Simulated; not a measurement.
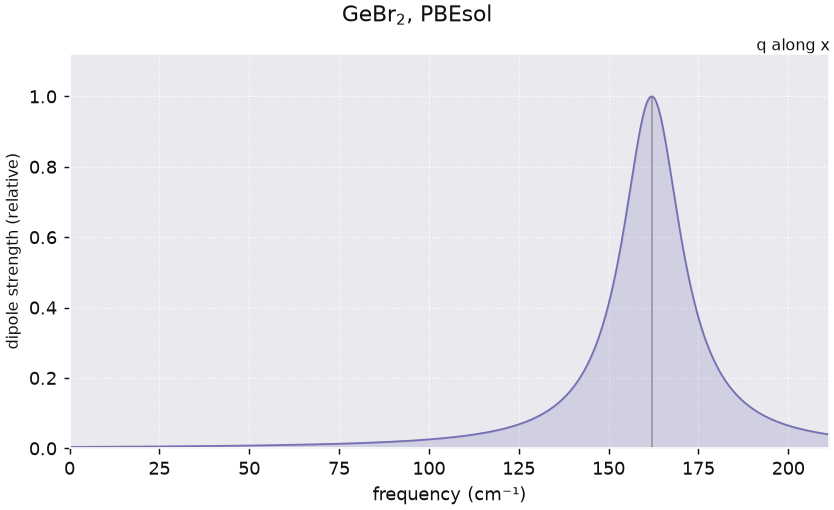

Caption: Polar optical modes, transverse and longitudinal, approaching the zone centre along x for GeBr₂, space group Fm-3m (No. 225) (cell built by us, not taken from a database). Lines are broadened by Lorentzians of 20 cm⁻¹ full width; the spectrum is scaled to its strongest line. Modes with imaginary frequency are left out of the spectrum.

Imaginary modes appear, the softest at 50.9i cm⁻¹, so the structure is dynamically unstable.

How it was computed, with an electronic-structure code: optical phonons of an insulator on the approach to the zone centre along x, y and z with the field of polar modes, imaginary frequencies are negative; plane waves with PAW datasets. Level: PBEsol, spin-orbit.

- wave cutoff: 420 eV
- k mesh: 8×8×8
- occupations: fixed
- pressure: −0.5 GPa

Starting cell:
```
CELL_PARAMETERS angstrom
0.00000 3.44160 3.44160
3.44160 0.00000 3.44160
3.44160 3.44160 0.00000
ATOMIC_POSITIONS crystal
Ge 0.00000 0.00000 0.00000
Br 0.25000 0.25000 0.25000
Br 0.75000 0.75000 0.75000
```

Run time: the PBEsol phonon run with spin-orbit coupling behind this took 13 min of wall time on one thread of AMD EPYC 7R43 (Zen 3), with a peak memory of 2 GiB. The host was shared with other jobs. The program was a development build.
